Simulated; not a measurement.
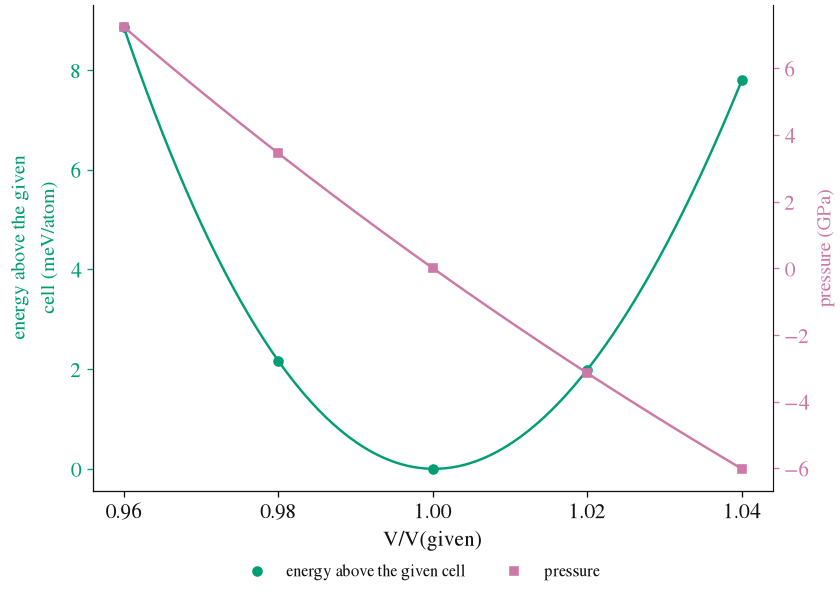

Method: plane-wave density functional theory, PAW datasets, Gaussian smearing 0.05 eV: equation of state, the given zero-pressure cell scaled in volume with shape and atoms relaxed (as far as symmetry leaves them free). Level: BLYP, collinear spin. Hubbard U_eff: Gd 6 eV. The state reached is ferromagnetic.

- exact exchange fraction: 0
- fraction rule: fixed
- exchange screening: 0 1/Å
- wave cutoff: 420 eV
- k mesh: 6×6×6

Cell as given: a = 4.136 Å, b = 4.136 Å, c = 4.136 Å, α = 90.00°, β = 90.00°, γ = 90.00°; 7 atoms.

Energy above the given cell and pressure against V/V(given) for GdB₆, space group Pm-3m (No. 221) (cell built by us, not taken from a database).

V(given) is 10.11 Å³/atom.

The energy above the given cell is 8.87 meV/atom at V/V(given) 0.96 and 7.80 meV/atom at 1.04; the lowest computed point is at V/V(given) 1.00 (0.00 meV/atom), and no other minimum shows. The pressure falls from 7.25 GPa at V/V(given) 0.96 to −6.01 GPa at 1.04, and changes sign near 1.00. The bulk modulus is 165 GPa. The bulk modulus pressure slope is 3.31. The gap on the k mesh is 0 eV.

Keep in mind: filled bands differ between k-points; no spin-orbit coupling, which matters for these elements; state of the open shells carried from another run.

Cost: 5 of the runs behind this (BLYP+U relaxation; inputs of 7 atoms) took 2.4 to 3.6 s of wall time each (median 3.2 s), on 8 threads of Arm Neoverse V2. Launch command: `dft run input.yaml --threads 8 --pin off --max-ram 12288MiB --backend cpu --events-out ev --progress --plain --runs-dir out`. The hosts were shared, so the times are rough. The program was a development build.
